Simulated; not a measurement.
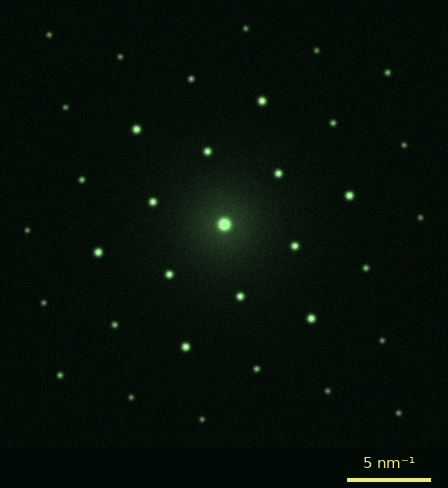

Simulated selected-area electron diffraction pattern (200 kV, kinematic approximation, thin crystal, B = 0.8 Å² for all atoms).

> Read the repeat vectors of the pattern off the scale bar.

The spots form a hexagonal net with both shortest vectors at d = 2.23 Å, 60.0° apart.

> What is the point symmetry of the pattern, intensities included?

6mm. Such a pattern arises along the three- or sixfold axis of a trigonal, hexagonal or cubic crystal.

> Which crystal and zone produced it?

This cannot be fixed from one zone alone; the pattern is [001] of Cu, space group P6_3/mmc (No. 194), a = 2.578 Å, c = 4.182 Å (hexagonal axes). The net vectors are 1 -1 0 and 1 0 0. Structure: the geometry relaxed at fixed volume with DFT HSE06, scalar-relativistic, plane waves, PAW; the starting structure was generated, so it need not be a known form of this composition.

Timing: the HSE06 fixed-volume relaxation behind this (2 atoms in its input) needed 89 s of wall time on 4 threads (processor not recorded). The program was a development build.
